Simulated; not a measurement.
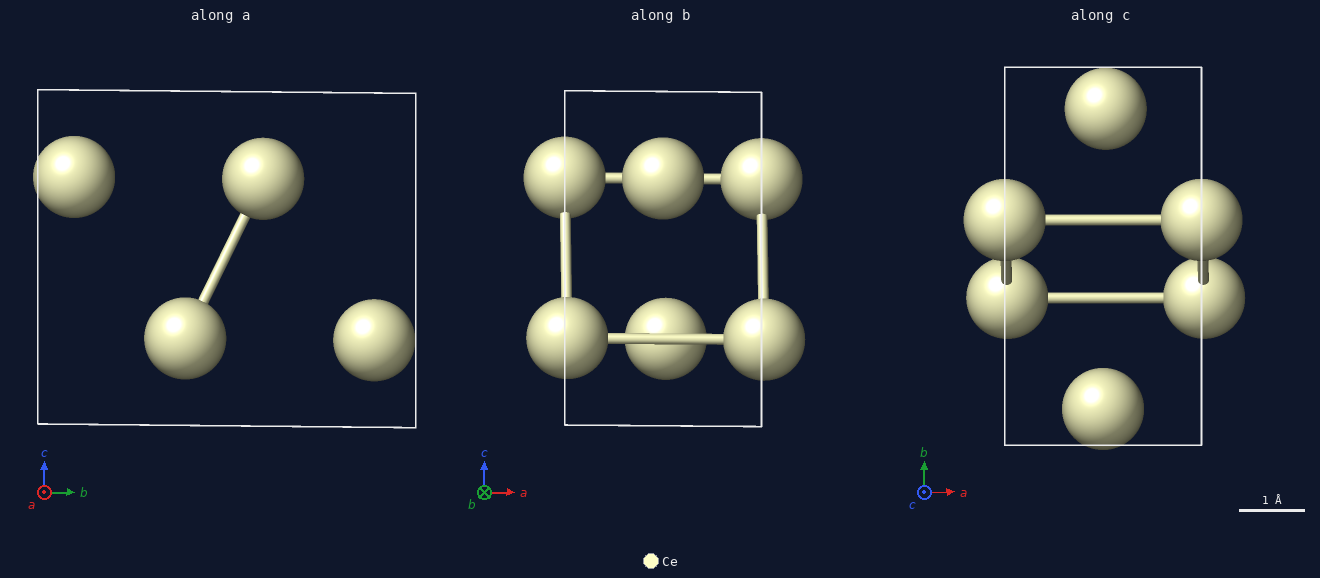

The image is a ball-and-stick drawing of a crystal, viewed along the a axis, along the b axis and along the c axis. Lines trace the edges of the drawn cell (a repeat of the simulation cell).

Lattice parameters: a = 3.053 Å, b = 5.866 Å, c = 5.186 Å, α = 90.57°, β = 90.46°, γ = 89.96°. Put a along x and b in the xy plane.

Reconstruct the structure as a POSCAR file, with free fractional coordinates to two decimals.

```
Ce
1.0
     3.053    0.000    0.000
     0.004    5.866    0.000
    -0.042   -0.051    5.186
Ce
4
Direct
  0.01 0.39 0.26
  0.00 0.60 0.74
  0.50 0.10 0.74
  0.51 0.89 0.26
```

The structure is a known structure type with the cell strained and the atoms shaken on purpose; no relaxation was done. It went into a calculation with the program.

At this level of theory the cell isn't at rest (compressed, at 7 GPa), so its distances can differ from those at equilibrium, the more so the softer the solid.

Cost: the run behind this (2 atoms in its input) needed 53 s on one thread (processor not recorded). The program was a development build.
